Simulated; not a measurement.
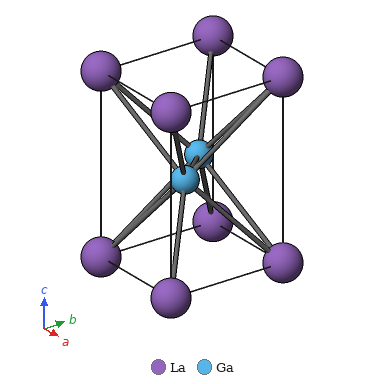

System: LaGa₂, space group P6/mmm (No. 191) (cell built by us, not taken from a database). The picture shows the conventional cell.

The given structure:
```
La Ga
1.0
     4.39146    0.00000    0.00000
    -2.19573    3.80312    0.00000
     0.00000    0.00000    4.58062
La Ga
1 2
Direct
  0.00000 0.00000 0.00000
  0.33333 0.66667 0.50000
  0.66667 0.33333 0.50000
```

How it was computed, with an electronic-structure code: plane-wave density functional theory, PAW datasets, Gaussian smearing 0.05 eV: equation of state, the given zero-pressure cell scaled in volume with shape and atoms relaxed (as far as symmetry leaves them free). Level: BLYP, no spin polarisation. The state reached is without moments.

- exact exchange fraction: 0
- fraction rule: fixed
- exchange screening: 0 1/Å
- wave cutoff: 420 eV
- k mesh: 8×8×6

V(given) is 25.50 Å³/atom.

Predict the energy above the given cell against V/V(given). The V/V(given) takes the values 0.96, 0.98, 1.00, 1.02, 1.04.

The energy above the given cell is 7.78 meV/atom at V/V(given) 0.96 and 6.53 meV/atom at 1.04; the lowest computed point is at V/V(given) 1.00 (0.00 meV/atom), and no other minimum shows among the points. The bulk modulus is 55.9 GPa. The bulk modulus pressure slope is 5.38. The gap on the k mesh is 0 eV.

| V/V(given) | energy above the given cell (meV/atom) |
| --- | --- |
| 0.96 | 7.78 |
| 0.98 | 1.87 |
| 1.00 | 0.00 |
| 1.02 | 1.70 |
| 1.04 | 6.53 |

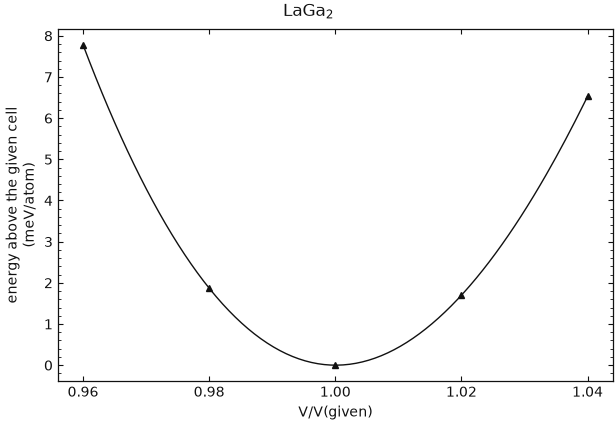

Note: no spin-orbit coupling, which matters for these elements.

Timing: 5 of the runs behind this (BLYP fixed-volume relaxation; inputs of 3 atoms) needed 3.3 to 4.4 s of wall time each (median 4.2 s), on 4 threads of Arm Neoverse V1. Launch command: `dft run input.yaml --threads 4 --pin off --max-ram 6144MiB --backend cpu --events-out ev --progress --plain --runs-dir out`. The hosts were shared, so the times are rough. The program was a development build.
